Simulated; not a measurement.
**Geometry relaxation of EuCo$_{2}$P$_{2}$ (part 1 of 3)**

The run: geometry relaxation of EuCo$_{2}$P$_{2}$ (I4/mmm, 10 atoms in the cell). Method and program: DFT, PBE, plane waves, PAW, Ueff = 6 eV on Eu f, spin-polarised.

The run did not end well.

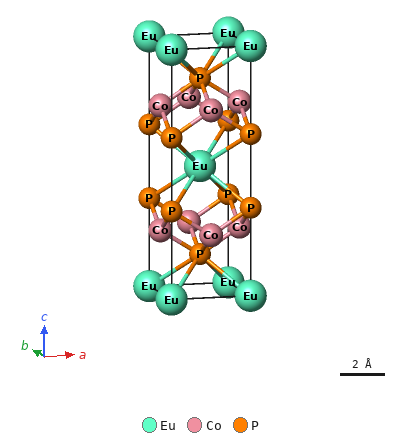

The starting structure (ball-and-stick view of the cell of the calculation, seen slightly off an axis).

The input
```yaml
crystal:
  lattice:
    - [3.7415758631, 0.0, 0.0]
    - [0.0, 3.7415758631, 0.0]
    - [0.0, 0.0, 11.5472526313]
  atoms:
    - { symbol: Eu, position: [0.0, 0.0, 0.0], spin: 7.59 }
    - { symbol: Co, position: [0.0, 0.5, 0.25], spin: 0.4 }
    - { symbol: Co, position: [0.5, 0.0, 0.25], spin: 0.4 }
    - { symbol: P, position: [0.0, 0.0, 0.3524657677] }
    - { symbol: P, position: [0.0, 0.0, 0.6475342323] }
    - { symbol: Eu, position: [0.5, 0.5, 0.5], spin: -7.59 }
    - { symbol: Co, position: [0.5, 1.0, 0.75], spin: -0.4 }
    - { symbol: Co, position: [1.0, 0.5, 0.75], spin: -0.4 }
    - { symbol: P, position: [0.5, 0.5, 0.8524657677] }
    - { symbol: P, position: [0.5, 0.5, 1.1475342323] }
basis:
  ecutwfc: 300
  ecutrho_ratio: 4
kpoints:
  mp_grid: { grid: [4, 4, 2] }
hamiltonian:
  xc: pbe
  hubbard: { sites: [{ species: Eu, l: f, u_eff: 6.0 }] }
scf:
  occupations: { method: gaussian, width: 0.05 }
  lower_state_search: "off"
output:
  forces: true
  stress: true
  eigenvalues: true
  populations: true
magnetization:
  spin_polarized: true
relax:
  f_tol: 0.01
  max_steps: 30
  cell: { stress_tol: 0.05 }
checkpoint:
  read: start.run
  write: ck
  compress: false
  write_wavefunctions: false
  write_every: 100000
```

Command:
```bash
dft run input.yaml --threads 2 --pin off --max-ram 5120MiB --backend cpu --events-out ev --progress --plain --runs-dir out
```

The program's output
```
Warning: basis.ecutwfc = 300 eV is below the records' recommended 420 eV, and the density's cutoff is lower with it unless basis.ecutrho_ratio is high enough to keep the records' density cutoff: compare with a run at a higher cutoff
Warning: basis.ecutrho_ratio = 4 (ecutrho = 1200 eV) is below the records' recommended 1680 eV
Warning: checkpoint.read: spin seed differs: saved ac671764cd22…, current 0f8718fa814d…; the loaded state replaces the seed-built initial guess (but the starting_ns of a DFT+U solve that opens without the state's occupation matrices), so the run may converge into the producing seed's basin, or, where the symmetry group that follows from this deck's starting moments and starting_ns does not hold the saved magnetisation, lose that magnetisation at its first build. Where atoms have moved since the state was saved, this difference can also decide whether moments are moved with them. A self-consistent run of this deck without the state starts from its starting moments and, under a DFT+U term, its starting_ns
Eu: projections on atomic orbitals take those of the free atom [Kr 4d10] 4f7 5s2 5p6 5d0 6s2, of charge +0.00 (hamiltonian.pseudopotentials.projection_atoms); the dataset's partial waves leave at most 1.0e-3 of an orbital's norm unspanned inside its sphere
Co: projections on atomic orbitals take those of the free atom [Ne] 3s2 3p6 3d7 4s2, of charge +0.00 (hamiltonian.pseudopotentials.projection_atoms); the dataset's partial waves leave at most 1.4e-6 of an orbital's norm unspanned inside its sphere
P: projections on atomic orbitals take those of the free atom [Ne] 3s2 3p3, of charge +0.00 (hamiltonian.pseudopotentials.projection_atoms); the dataset's partial waves leave at most 1.0e-7 of an orbital's norm unspanned inside its sphere
Engine: dft, x86_64-unknown-linux-gnu
Pseudopotentials: kind: paw
Pseudopotential: Eu, paw, valence charge 17, recommended cutoff 420 eV (normal), Eu.paw
Pseudopotential: Co, paw, valence charge 17, recommended cutoff 420 eV (normal), Co.paw
Pseudopotential: P, paw, valence charge 5, recommended cutoff 420 eV (normal), P.paw
Functional definition: PBE
  parameter kappa = 0.804
  parameter beta = 0.06672455060314922
  exchange = pbe_x(kappa = kappa, mu = beta*pi^2/3)
  correlation = pbe_c(beta = beta)
Crystal: 10 atoms, lattice volume = 161.654 Å³
Basis set: ecut = 300 eV, 1929 PW (Γ), exchange–correlation on 48×48×144 points (8 copies of the dense FFT grid, shifted against one another)
Bands: 84, of which v1, the nominal top of the filled ones, is band 61 counted from 1 (60 counted from 0)
Symmetry: 8 space group operations
Space group: P4mm (ITA 99), of the structure as read, at distance tolerance 5.4e-5 Å
Magnetic group: BNS 99.170 (UNI 830), of the structure as read, at distance tolerance 5.4e-5 Å
k-points: 12 of 32
Non-local potential: Eu, projectors of the file, l = 0: 3, l = 1: 2, l = 2: 2, l = 3: 3
Non-local potential: Co, projectors of the file, l = 0: 3, l = 1: 2, l = 2: 3, l = 3: 1
Non-local potential: P, projectors of the file, l = 0: 2, l = 1: 2, l = 2: 2
PAW form: soft (Blöchl's): semilocal exchange-correlation on the pseudo side does not see the compensation charge
PAW one-centre angular grid: Eu, 590 points (default); XC on 64 Gauss nodes
PAW one-centre angular grid: Co, 590 points (default); XC on 64 Gauss nodes
PAW one-centre angular grid: P, 110 points (default); XC on 64 Gauss nodes
Initial density: read from a saved state, or passed on in memory by an earlier SCF of this step, an earlier step, the calling program or the single point that the run made first
Stability of the state it starts from, as read at its close in the collinear treatment: not read negative (Ritz values of 1 − χ₀K, real part plus size of imaginary part, from 1.0 to 1.6, by its mixing steps under the symmetry group of the SCF that read it); its run was given moments
Starting moments: Σ|m| = 16.78 μB on 6 of 10 sites; this step starts from the density that it was given
Initial wavefunctions: pseudopotential atomic-orbital guess
Functional: x = pbe(κ = 0.804, μ = 0.2195149727645171), c = pbe(β = 0.06672455060314922)
the translation (0.5, 0.5, 0.5) carries every atom to within crystal.symmetry.tolerance of an atom of its element with the starting moment reversed, but both spin channels are solved: the run starts from a saved state that isn't shown to keep it, or this solve from the single point that its walk made first
iter 1 solved again at ethr=2.51e-5 eV; its pass at ethr=3.10e-3 eV (dr2=3.06e-2 eV) is discarded
SCF iter   1: F=—  HF=-41065.817725 eV  |F-HF|=—  |Δ(HF+E_count)|=         —  Δρ=1.89e-3 (↑1.89e-3 ↓1.89e-3)  dr2=2.71e-2  dr2_m=7.69e-4  M=0.000 μB ∫|m|=15.954 μB  β_m=0.30  ethr=2.51e-5  ⟨swp⟩=4.7  Hψ=14284  notcnv=0
preconditioner: auto → Resta (q_TF=auto, 2.603 Å⁻¹)  ε∞=8.5  [insulator: Δε(μ)=0.053 eV  Ē_g=9.883 eV  σ=0.050 eV  W_gap=0.53  n_scr=48 (ndim 8)  ℏωp=27.1 eV  f_vac=0.000  D(μ)=12.59/eV (n_scr^D=136)  ε∞_Penn≈8.5]
spin=Collinear: Resta preconditioning applied to the charge; magnetization (m = ρ↑ − ρ↓) channel mixes plain (no charge-response kernel on spin).
SCF iter   2: F=—  HF=-41065.816094 eV  |F-HF|=—  |Δ(HF+E_count)|=   1.63e-3  Δρ=1.47e-3 (↑1.47e-3 ↓1.47e-3)  dr2=8.10e-3  dr2_m=3.84e-4  M=0.000 μB ∫|m|=15.966 μB  β_m=0.29  ethr=2.22e-5  ⟨swp⟩=1.5  Hψ=2146  notcnv=0
preconditioner: auto → Kerker (q_TF=auto, 2.603 Å⁻¹)  [metal: Δε(μ)=0.043 eV  Ē_g=9.876 eV  σ=0.050 eV  W_gap=0.43  n_scr=48 (ndim 8)  ℏωp=27.1 eV  f_vac=0.000  D(μ)=12.35/eV (n_scr^D=128)]
spin=Collinear: Kerker preconditioning applied to the charge; magnetization (m = ρ↑ − ρ↓) channel mixes plain (no charge-response kernel on spin).
SCF iter   3: F=—  HF=-41065.815555 eV  |F-HF|=—  |Δ(HF+E_count)|=   5.39e-4  Δρ=7.35e-4 (↑7.35e-4 ↓7.34e-4)  dr2=5.10e-3  dr2_m=2.51e-4  M=0.000 μB ∫|m|=15.957 μB  β_m=0.37  ethr=6.64e-6  ⟨swp⟩=2.0  Hψ=2784  notcnv=0
SCF iter   4: F=—  HF=-41065.815175 eV  |F-HF|=—  |Δ(HF+E_count)|=   3.80e-4  Δρ=4.12e-4 (↑4.07e-4 ↓4.12e-4)  dr2=1.50e-3  dr2_m=1.02e-4  M=-0.000 μB ∫|m|=15.955 μB  β_m=0.39  ethr=4.18e-6  ⟨swp⟩=1.3  Hψ=2029  notcnv=0
SCF iter   5: F=—  HF=-41065.815024 eV  |F-HF|=—  |Δ(HF+E_count)|=   1.51e-4  Δρ=1.81e-4 (↑1.81e-4 ↓1.58e-4)  dr2=1.51e-4  dr2_m=2.42e-5  M=0.000 μB ∫|m|=15.950 μB  β_m=0.55  ethr=1.23e-6  ⟨swp⟩=2.3  Hψ=3158  notcnv=0
SCF iter   6: F=—  HF=-41065.815026 eV  |F-HF|=—  |Δ(HF+E_count)|=   2.21e-6  Δρ=1.85e-4 (↑8.01e-5 ↓1.85e-4)  dr2=1.45e-4  dr2_m=6.09e-6  M=-0.001 μB ∫|m|=15.948 μB  β_m=0.60  ethr=1.24e-7  ⟨swp⟩=2.0  Hψ=3193  notcnv=0
SCF iter   7: F=—  HF=-41065.815043 eV  |F-HF|=—  |Δ(HF+E_count)|=   1.70e-5  Δρ=2.18e-4 (↑2.18e-4 ↓1.41e-4)  dr2=2.93e-4  dr2_m=3.09e-6  M=0.001 μB ∫|m|=15.948 μB  β_m=0.51  ethr=1.19e-7  ⟨swp⟩=1.9  Hψ=2457  notcnv=0
SCF iter   8: F=—  HF=-41065.815045 eV  |F-HF|=—  |Δ(HF+E_count)|=   2.01e-6  Δρ=3.18e-5 (↑3.18e-5 ↓2.25e-5)  dr2=2.48e-6  dr2_m=4.70e-7  M=0.000 μB ∫|m|=15.947 μB  β_m=0.75  ethr=1.19e-7  ⟨swp⟩=1.5  Hψ=2041  notcnv=0
SCF iter   9: F=—  HF=-41065.815049 eV  |F-HF|=—  |Δ(HF+E_count)|=   4.06e-6  Δρ=2.27e-5 (↑2.03e-5 ↓2.27e-5)  dr2=2.69e-6  dr2_m=3.28e-8  M=-0.000 μB ∫|m|=15.947 μB  β_m=0.83  ethr=2.03e-9  ⟨swp⟩=2.0  Hψ=3491  notcnv=0
SCF iter  10: F=—  HF=-41065.815049 eV  |F-HF|=—  |Δ(HF+E_count)|=   9.53e-8  Δρ=1.09e-5 (↑1.09e-5 ↓1.04e-5)  dr2=6.61e-7  dr2_m=1.05e-8  M=0.000 μB ∫|m|=15.947 μB  β_m=0.69  ethr=2.03e-9  ⟨swp⟩=1.3  Hψ=2103  notcnv=0
SCF iter  11: F=-41065.815049 eV  HF=-41065.815049 eV  |F-HF|=6.04e-8  |Δ(HF+E_count)|=   3.75e-8  Δρ=4.16e-6 (↑3.04e-6 ↓4.16e-6)  dr2=4.81e-8  dr2_m=9.77e-9  M=-0.000 μB ∫|m|=15.947 μB  ethr=8.20e-11  ⟨swp⟩=8.1  Hψ=10688  notcnv=0
SCF 1 converged in 11 iterations: F = -41065.815049 eV  dr2 = 4.81e-8
  greatest PAW one-centre occupation: 1.002 electrons in one spin orbital (limit 2), on the Co atom at site 7 (counted from 0), in its partial waves of l = 1
relax step   1: F+E_penalty+E_count = -41065.81504914 eV  Δ(F+E_penalty+E_count) = +0.000e0 eV  max|allowed force component| = 4.178e-2 eV/Å  Δτ_max = 0.0000 Å  P = +0.324 GPa  Ω = 161.654 Å³  (11 SCF iters, dr2 threshold 1.00e-7 eV, accepted)
Crystal: 10 atoms, lattice volume = 161.789 Å³
Basis set: ecut = 300 eV, 1921 PW (Γ), exchange–correlation on 48×48×144 points (8 copies of the dense FFT grid, shifted against one another)
Initial density: handed on by an earlier stage of this run
Initial wavefunctions: those handed on with the density
the translation (0.5, 0.5, 0.5) carries every atom to within crystal.symmetry.tolerance of an atom of its element with the starting moment reversed, but both spin channels are solved: the run starts from a saved state that isn't shown to keep it, or this solve from the single point that its walk made first
iter 1 solved again at ethr=4.13e-6 eV; its pass at ethr=3.10e-3 eV (dr2=5.04e-3 eV) is discarded
SCF iter   1: F=—  HF=-41065.776902 eV  |F-HF|=—  |Δ(HF+E_count)|=         —  Δρ=4.95e-3 (↑4.95e-3 ↓4.95e-3)  dr2=5.00e-3  dr2_m=3.54e-2  M=-0.000 μB ∫|m|=15.943 μB  β_m=0.30  ethr=4.13e-6  ⟨swp⟩=4.2  Hψ=12939  notcnv=0
preconditioner: auto → Resta (q_TF=auto, 2.603 Å⁻¹)  ε∞=8.5  [insulator: Δε(μ)=0.050 eV  Ē_g=9.867 eV  σ=0.050 eV  W_gap=0.51  n_scr=48 (ndim 8)  ℏωp=27.1 eV  f_vac=0.000  D(μ)=12.74/eV (n_scr^D=144)  ε∞_Penn≈8.5]
spin=Collinear: Resta preconditioning applied to the charge; magnetization (m = ρ↑ − ρ↓) channel mixes plain (no charge-response kernel on spin).
SCF iter   2: F=—  HF=-41065.785933 eV  |F-HF|=—  |Δ(HF+E_count)|=   9.03e-3  Δρ=3.56e-3 (↑3.56e-3 ↓3.56e-3)  dr2=1.82e-3  dr2_m=1.83e-2  M=0.000 μB ∫|m|=15.948 μB  β_m=0.64  ethr=4.10e-6  ⟨swp⟩=2.0  Hψ=2422  notcnv=0
preconditioner: auto → Kerker (q_TF=auto, 2.603 Å⁻¹)  [metal: Δε(μ)=0.049 eV  Ē_g=9.866 eV  σ=0.050 eV  W_gap=0.50  n_scr=48 (ndim 8)  ℏωp=27.1 eV  f_vac=0.000  D(μ)=12.66/eV (n_scr^D=144)]
spin=Collinear: Kerker preconditioning applied to the charge; magnetization (m = ρ↑ − ρ↓) channel mixes plain (no charge-response kernel on spin).
SCF iter   3: F=—  HF=-41065.799293 eV  |F-HF|=—  |Δ(HF+E_count)|=   1.34e-2  Δρ=2.93e-3 (↑2.91e-3 ↓2.93e-3)  dr2=4.05e-2  dr2_m=3.43e-4  M=-0.000 μB ∫|m|=15.931 μB  β_m=0.45  ethr=1.49e-6  ⟨swp⟩=2.8  Hψ=4348  notcnv=0  recentre
SCF iter   4: F=—  HF=-41065.796122 eV  |F-HF|=—  |Δ(HF+E_count)|=   3.17e-3  Δρ=2.39e-4 (↑2.03e-4 ↓2.39e-4)  dr2=1.78e-4  dr2_m=3.65e-5  M=0.000 μB ∫|m|=15.953 μB  β_m=0.69  ethr=1.49e-6  ⟨swp⟩=2.8  Hψ=4128  notcnv=0
SCF iter   5: F=—  HF=-41065.796129 eV  |F-HF|=—  |Δ(HF+E_count)|=   7.24e-6  Δρ=3.09e-4 (↑3.09e-4 ↓1.69e-4)  dr2=5.19e-4  dr2_m=8.84e-6  M=-0.001 μB ∫|m|=15.955 μB  β_m=0.69  ethr=1.46e-7  ⟨swp⟩=2.3  Hψ=3526  notcnv=0
SCF iter   6: F=—  HF=-41065.796130 eV  |F-HF|=—  |Δ(HF+E_count)|=   3.99e-7  Δρ=2.95e-4 (↑1.75e-4 ↓2.95e-4)  dr2=5.06e-4  dr2_m=6.32e-6  M=0.001 μB ∫|m|=15.955 μB  β_m=0.58  ethr=1.46e-7  ⟨swp⟩=2.0  Hψ=2851  notcnv=0
SCF iter   7: F=—  HF=-41065.796119 eV  |F-HF|=—  |Δ(HF+E_count)|=   1.10e-5  Δρ=1.28e-4 (↑4.48e-5 ↓1.28e-4)  dr2=6.80e-5  dr2_m=2.85e-6  M=0.000 μB ∫|m|=15.956 μB  β_m=0.79  ethr=1.46e-7  ⟨swp⟩=2.0  Hψ=2638  notcnv=0
SCF iter   8: F=—  HF=-41065.796118 eV  |F-HF|=—  |Δ(HF+E_count)|=   7.39e-7  Δρ=3.14e-5 (↑2.47e-5 ↓3.14e-5)  dr2=3.86e-6  dr2_m=4.32e-7  M=0.000 μB ∫|m|=15.958 μB  β_m=0.63  ethr=5.57e-8  ⟨swp⟩=1.7  Hψ=2722  notcnv=0
SCF iter   9: F=-41065.796118 eV  HF=-41065.796118 eV  |F-HF|=8.02e-8  |Δ(HF+E_count)|=   3.85e-7  Δρ=4.79e-6 (↑4.79e-6 ↓4.64e-6)  dr2=9.52e-8  dr2_m=2.29e-8  M=-0.000 μB ∫|m|=15.959 μB  ethr=8.20e-10  ⟨swp⟩=11.8  Hψ=11953  notcnv=0
SCF 2 converged in 9 iterations: F = -41065.796118 eV  dr2 = 9.52e-8
  greatest PAW one-centre occupation: 1.002 electrons in one spin orbital (limit 2), on the Co atom at site 2 (counted from 0), in its partial waves of l = 1
relax step   2: F+E_penalty+E_count = -41065.79611756 eV  Δ(F+E_penalty+E_count) = +1.893e-2 eV  max|allowed force component| = 1.712e-2 eV/Å  Δτ_max = 0.0089 Å  P = +0.030 GPa  Ω = 161.789 Å³  energy of the carried Pulay correction = -1.920e-2 eV  (9 SCF iters, dr2 threshold 1.00e-6 eV, accepted)
[... from here on the SCF iterations and repeated set-up lines of each step are left out, up to the last step ...]
SCF 3 converged in 8 iterations: F = -41065.757709 eV  dr2 = 8.50e-7
relax step   3: F+E_penalty+E_count = -41065.75770890 eV  Δ(F+E_penalty+E_count) = +3.841e-2 eV  max|allowed force component| = 1.071e-2 eV/Å  Δτ_max = 0.0027 Å  P = -0.295 GPa  Ω = 162.069 Å³  energy of the carried Pulay correction = -5.927e-2 eV  (8 SCF iters, dr2 threshold 1.00e-6 eV, accepted)
SCF 4 converged in 7 iterations: F = -41065.796998 eV  dr2 = 6.74e-8
relax step   4: F+E_penalty+E_count = -41065.79699799 eV  Δ(F+E_penalty+E_count) = -3.929e-2 eV  max|allowed force component| = 8.893e-3 eV/Å  Δτ_max = 0.0020 Å  P = +0.092 GPa  Ω = 161.795 Å³  energy of the carried Pulay correction = -2.017e-2 eV  (7 SCF iters, dr2 threshold 2.60e-7 eV, accepted)
SCF 5 converged in 6 iterations: F = -41065.787373 eV  dr2 = 2.58e-8
relax step   5: F+E_penalty+E_count = -41065.78737308 eV  Δ(F+E_penalty+E_count) = +9.625e-3 eV  max|allowed force component| = 4.265e-3 eV/Å  Δτ_max = 0.0006 Å  P = -0.006 GPa  Ω = 161.863 Å³  energy of the carried Pulay correction = -2.983e-2 eV  (6 SCF iters, dr2 threshold 2.95e-8 eV, accepted)
SCF 6 converged in 8 iterations: F = -41065.787316 eV  dr2 = 7.14e-11
relax step   6: F+E_penalty+E_count = -41065.78731644 eV  Δ(F+E_penalty+E_count) = +5.664e-5 eV  max|allowed force component| = 3.213e-3 eV/Å  Δτ_max = 0.0001 Å  P = -0.005 GPa  Ω = 161.863 Å³  energy of the carried Pulay correction = -2.988e-2 eV  (8 SCF iters, accepted)
SCF 7 converged in 9 iterations: F = -41065.787542 eV  dr2 = 9.21e-11
relax step   7: F+E_penalty+E_count = -41065.78754244 eV  Δ(F+E_penalty+E_count) = -2.260e-4 eV  max|allowed force component| = 2.710e-4 eV/Å  Δτ_max = 0.0002 Å  P = -0.000 GPa  Ω = 161.862 Å³  energy of the carried Pulay correction = -2.966e-2 eV  (9 SCF iters, accepted)
SCF 8 converged in 12 iterations: F = -41065.816498 eV  dr2 = 1.29e-11
relax step   8: F+E_penalty+E_count = -41065.81649792 eV  Δ(F+E_penalty+E_count) = -2.896e-2 eV  max|allowed force component| = 6.509e-4 eV/Å  Δτ_max = 0.0000 Å  P = +0.203 GPa  Ω = 161.862 Å³  stress off target by 4.83e-1 GPa  SCF on the basis re-selected at this cell (its energy is not comparable with the rows above)  (12 SCF iters)
SCF 9 converged in 7 iterations: F = -41065.794266 eV  dr2 = 1.10e-7
```

The run behind this (10 atoms in its input) lasted 3.6 min of wall time on 2 threads of Intel Xeon 6975P-C (Granite Rapids), with a peak memory of 0.68 GiB. The host was shared with other jobs. The program was a development build.
